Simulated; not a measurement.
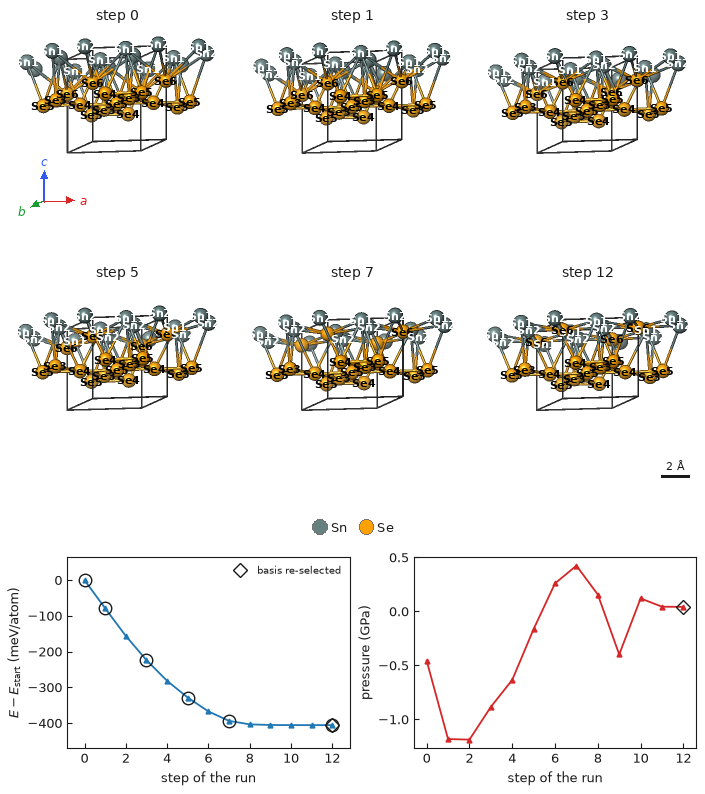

Frames of a relaxation of crystalline SnSe$_{2}$ (a generated structure, set up in P6mm) (coarse preliminary run), marked on the history of the run. A ball-and-stick model of the cell of the calculation, seen from a free direction.

Method: DFT PBE, scalar-relativistic, plane waves, PAW. Set-up: plane-wave cutoff 420 eV; k-point mesh 6 × 6 × 4; occupations gaussian; smearing width 0.1 eV; no spin polarisation; cell and atoms relaxed; force threshold 0.04 eV/Å; at most 70 steps.

**Describe the path.**

After 11 accepted moves (12 points after the start) the energy has fallen by 405 meV per atom. Largest force component: 0.71 eV/Å at the start, 0.0032 eV/Å at the end. The pressure goes from −0.45 to 0.04 GPa. At 1 point the geometry stayed and the basis and grid were re-selected for the new cell (energy shift of 0.1 meV per atom at most each time). The largest move relative to the cell is that of Se6, 1.40 Å along +c. Largest moves by element: Se 1.40 Å, Sn 0.08 Å. Cell: a = b 5.425 → 5.586 Å (+3.0 %), c 6.918 → 5.834 Å (−15.7 %). Volume −10.6 %. Among the contacts that change: Se3–Se6 2.973 → 3.980 Å, Sn1–Se3 3.858 → 3.100 Å, Sn1–Se6 3.814 → 3.244 Å, Sn1–Se3 (another image) 3.736 → 3.571 Å. The space group stays P6mm (No. 183). Energy changes below include the shifts from bases selected anew. From step 0 to 1: Se6 moves most (0.17 Å), volume −3.1 %, energy −78.7 meV per atom. From step 1 to 3: Se6 moves most (0.35 Å), volume −5.0 %, energy −145 meV per atom. From step 3 to 5: Se6 moves most (0.34 Å), volume −2.5 %, energy −105 meV per atom. From step 5 to 7: Se6 moves most (0.33 Å), volume −1.2 %, energy −65.3 meV per atom. From step 7 to 12: Se6 moves most (0.26 Å), volume +0.9 %, energy −11.7 meV per atom.

| step | E − E(0), meV/atom | largest force component, eV/Å | pressure, GPa | volume, Å³/atom | note |
| --- | --- | --- | --- | --- | --- |
| 0 | 0.00 | 0.7123 | -0.45 | 29.391 |  |
| 1 | -78.68 | 1.1052 | -1.18 | 28.487 |  |
| 2 | -156.06 | 1.3084 | -1.19 | 27.681 |  |
| 3 | -223.71 | 1.4569 | -0.88 | 27.061 |  |
| 4 | -281.69 | 1.2954 | -0.63 | 26.709 |  |
| 5 | -328.44 | 1.0083 | -0.16 | 26.373 |  |
| 6 | -367.20 | 0.7907 | 0.26 | 26.129 |  |
| 7 | -393.71 | 0.4485 | 0.42 | 26.053 |  |
| 8 | -403.39 | 0.1439 | 0.16 | 26.295 |  |
| 9 | -405.18 | 0.0364 | -0.40 | 26.398 |  |
| 10 | -405.53 | 0.0176 | 0.12 | 26.211 |  |
| 11 | -405.59 | 0.0036 | 0.04 | 26.275 |  |
| 12 | -405.45 | 0.0032 | 0.04 | 26.275 | same geometry, new basis |

Limits of the set-up: without a dispersion correction the spacing of layers or molecules that only dispersion holds together is unreliable.

Timing: a run of the PBE cell relaxation behind this (6 atoms in its input) took 3.8 min on one thread of Arm Neoverse V2, with a peak memory of 0.48 GiB. Launch command: `dft run input.yaml --threads 1 --pin off --max-ram 2560MiB --backend cpu --events-out ev --progress --plain --runs-dir out`. The host was shared, and the program was a development build.
